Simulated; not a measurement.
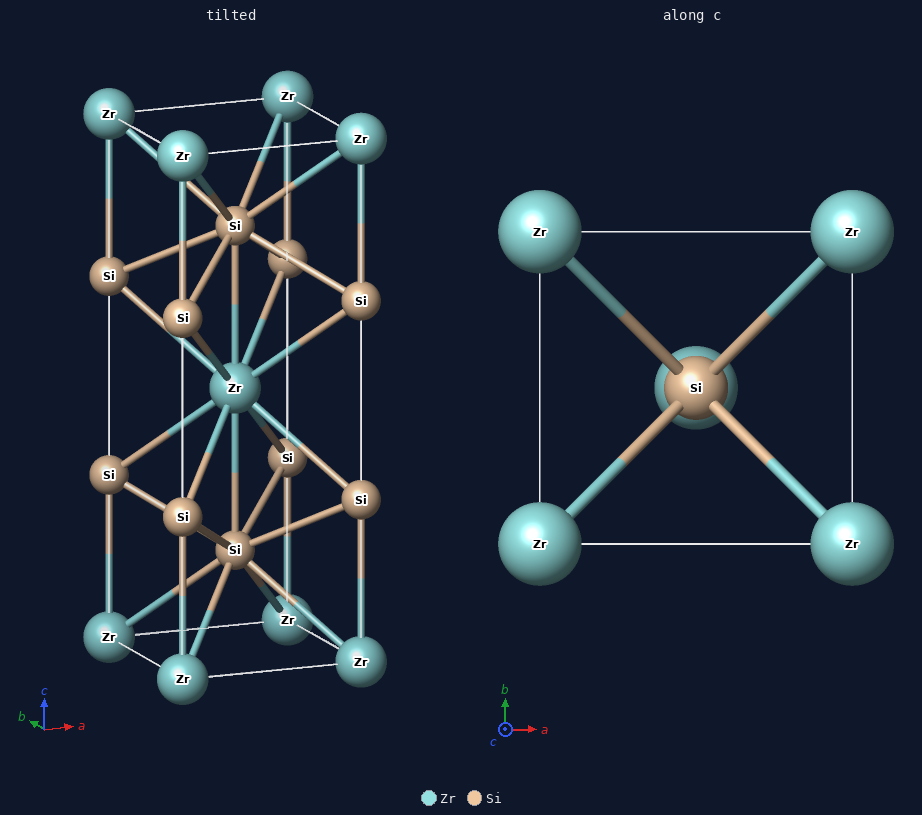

An orthographic ball-and-stick view of the structure, slightly off an axis and along the c axis. One conventional unit cell is framed, with atoms on its boundary repeated.

ZrSi₂, space group I4/mmm (No. 139), a = 3.288 Å, b = 3.288 Å, c = 9.170 Å, α = 90.00°, β = 90.00°, γ = 90.00°. Its origin is a structure type filled with these elements by a generator (whether the compound takes this form wasn't checked). Earlier steps of the study, as a rule a relaxation of our own, may have changed the cell and positions, so they can lie some per cent off the listed ones. The program was used for an electronic-structure calculation on it.

This one geometry was computed with an electronic-structure code (DFT, plane waves, PAW) at four levels of theory: r2SCAN, LDA, PBEsol and PBE with spin-orbit coupling.

Which level gives the highest pressure at this volume, and what does that say about its equilibrium volume?

Highest: PBE with spin-orbit coupling (0.0 GPa), which points to the largest equilibrium volume. Lowest, with the smallest volume: LDA (-5.9 GPa). Levels within 0.5 GPa of each other can't be told apart.

How does the band gap change with the level of theory?

All levels give a metal.

Collect the results in a table.

| level | cutoff (eV) | k-mesh of the run's cell | gap (eV) | pressure (GPa) |
| --- | --- | --- | --- | --- |
| r2SCAN | 500 | 14×14×14 | metal | -1.0 |
| LDA | 420 | 14×14×14 | metal | -5.9 |
| PBEsol | 420 | 14×14×14 | metal | -3.6 |
| PBE with spin-orbit coupling | 420 | 14×14×14 | metal | 0.0 |

Gaps are taken on the k-mesh, the band path or extra points of each run.

Wall times with 3 atoms in the input: LDA single point, 5.9 s; PBEsol single point, 6 s; r2SCAN single point, 21 s; PBE single point with spin-orbit coupling, 51 s. They ran on 2 threads of Arm Neoverse V1. Launch command: `dft run input.yaml --threads 2 --pin off --max-ram 2662MiB --backend cpu --events-out ev --progress --plain --runs-dir out`. This isn't a like-for-like benchmark. The hosts were shared with other jobs. The program was a development build.
